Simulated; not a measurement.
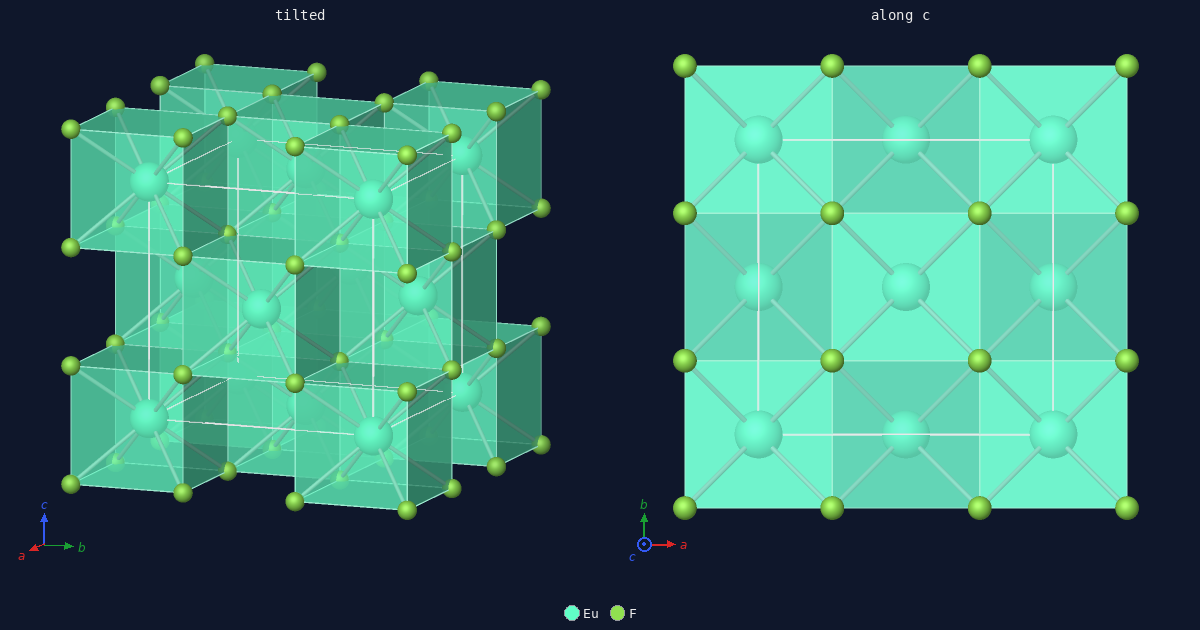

This polyhedral model is shown slightly off an axis and along the c axis. The lines enclose the conventional unit cell; boundary atoms appear with their images. Some neighbours outside the box are added. Cell: a = 5.86 Å, b = 5.86 Å, c = 5.86 Å, α = 90.00°, β = 90.00°, γ = 90.00°.

Shown is a generated cell, made by putting these elements into a known structure type (the compound may or may not exist in this form), as it stood before any relaxation. It was run through an electronic-structure code as a DFT input.

### Summary of the structure:

The formula is EuF$_{2}$. It belongs to space group Fm-3m (No. 225) and has a face-centred cubic lattice. Prototype: fluorite (CaF₂ type). Content of the cell: 4 Eu, 8 F (Z = 4). The polyhedra are EuF8 cubes; they share edges. Around each Eu lie eight F in a cubic arrangement at about 2.5 Å. The F atoms are each bonded to four Eu in a tetrahedral arrangement at about 2.5 Å.

Computed with an electronic-structure code, DFT, PAW plane waves, PBEsol+U. Settings: an energy cutoff of 420 eV, k-points about 0.38 Å⁻¹ apart, Fermi-Dirac smearing of 0.024 eV, U_eff = 6.68 eV on Eu f, collinear spins.

### Which atoms carry magnetic moments in this run, and how do they order?

The state reached is antiferromagnetic. Sizes: Eu 6.8 μB; net moment 0.0 μB in the run's cell of 6 atoms.

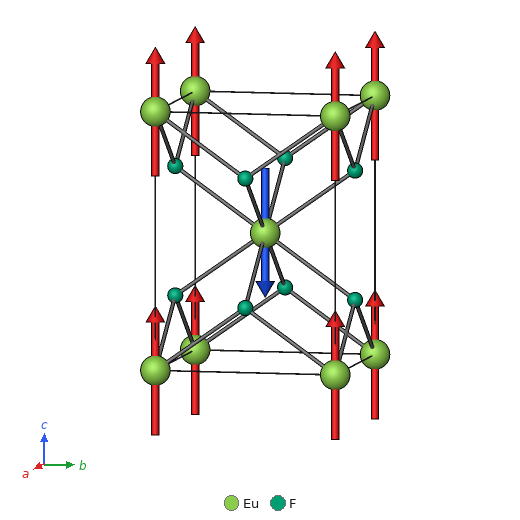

Site moments above 0.25 μB as arrows, small induced ones on non-metal atoms left out (red along the largest or up, blue against, purple across). The run's cell of 6 atoms is drawn, so axes and origin can differ from the first picture.

### How large a gap does the method give, if there is one?

A semiconductor at this level, with a gap of 2.84 eV on the k-mesh.

### What does a Bader analysis give?

Eu +1.66 e; F -0.83 e.

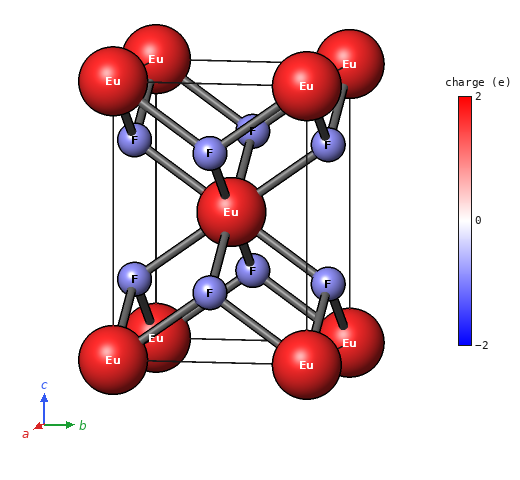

The atoms coloured by those charges. The run's cell of 6 atoms is drawn, so axes and origin can differ from the first picture.

### Is this the optimised geometry for these settings?

No. All forces vanish to within 0.01 eV/Å. The pressure is -2.3 GPa, so the cell would contract.

Timing: the run behind this (6 atoms in its input) needed 33 s (wall time) on one thread (processor not recorded). The program was a development build.
